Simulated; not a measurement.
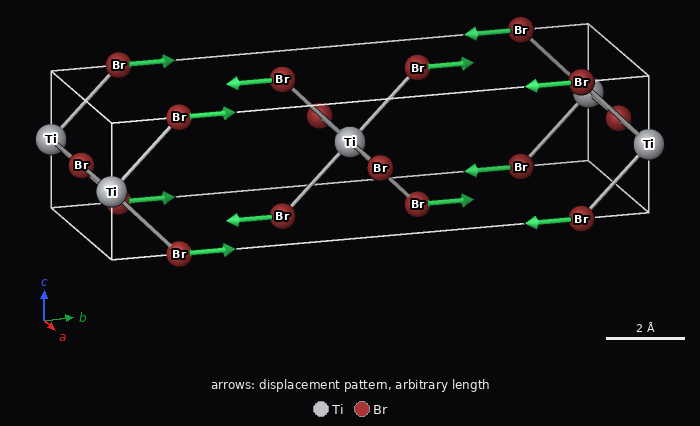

One vibrational mode of crystalline TiBr3 (a generated structure) at the zone centre. The green arrows give the relative displacements of the atoms. Style: ball-and-stick. Shown: the conventional cell (2 times the calculation's cell), slightly off an axis. Lengths and directions refer to the drawn axes.

Method: DFT PBE, scalar-relativistic, plane waves, PAW.

The input:
```yaml
crystal:
  lattice:
    - [2.5688868074, -7.2834081984, 0.0]
    - [2.5688868074, 7.2834081984, 0.0]
    - [0.0, 0.0, 3.6731841926]
  atoms:
    - { symbol: Ti, position: [0.0, 0.0, 0.5], spin: 0.92 }
    - { symbol: Br, position: [0.1257135338, 0.8742864662, 0.0] }
    - { symbol: Br, position: [0.8742864662, 0.1257135338, 0.0] }
    - { symbol: Br, position: [0.5, 0.5, 0.5] }
basis:
  ecutwfc: 420
kpoints:
  mp_grid: { grid: [10, 10, 12] }
hamiltonian:
  xc: pbe
scf:
  occupations: { method: gaussian, width: 0.2 }
output:
  eigenvalues: true
  populations: true
magnetization:
  spin_polarized: true
phonons:
  method: dfpt
  eigenvectors: true
  qmesh: [2, 2, 2]
  temperatures: { t_max: 1000, t_step: 100 }
  qpath:
    path:
      - [[0.0, 0.0, 0.0], [-0.5, 0.5, 0.0], [-0.28110002, 0.71889998, 0.0]]
      - [[0.28110002, 0.28110002, 0.0], [0.0, 0.0, 0.0], [0.0, 0.0, 0.5], [0.28110002, 0.28110002, 0.5]]
      - [[-0.28110002, 0.71889998, 0.5], [-0.5, 0.5, 0.5], [-0.5, 0.5, 0.0]]
      - [[0.0, 0.0, 0.0], [0.0, 0.5, 0.0], [0.0, 0.5, 0.5], [0.0, 0.0, 0.5], [-0.5, 0.5, 0.5]]
    npoints: 8
```

Launched with:
```bash
dft run input.yaml --threads 4 --pin off --max-ram 8192MiB --backend cpu --events-out ev --progress --plain --runs-dir out
```

The frequencies depend somewhat on the k-mesh and the smearing.

Question: Describe the mode and give its frequency.

Answer: This is the A_g mode at 161 cm⁻¹, optical level 6 of 9, counted from below, Raman-active by symmetry. The Ti and Br (2c) atoms stay at rest; all motion is along b; atoms of one kind move against one another, with no net shift of their sublattice.

The PBE phonon run behind this took 33 min of wall time on 4 threads of Intel Xeon 6975P-C (Granite Rapids), with a peak memory of 5.2 GiB. The host was shared, so the time is rough. The program was a development build.
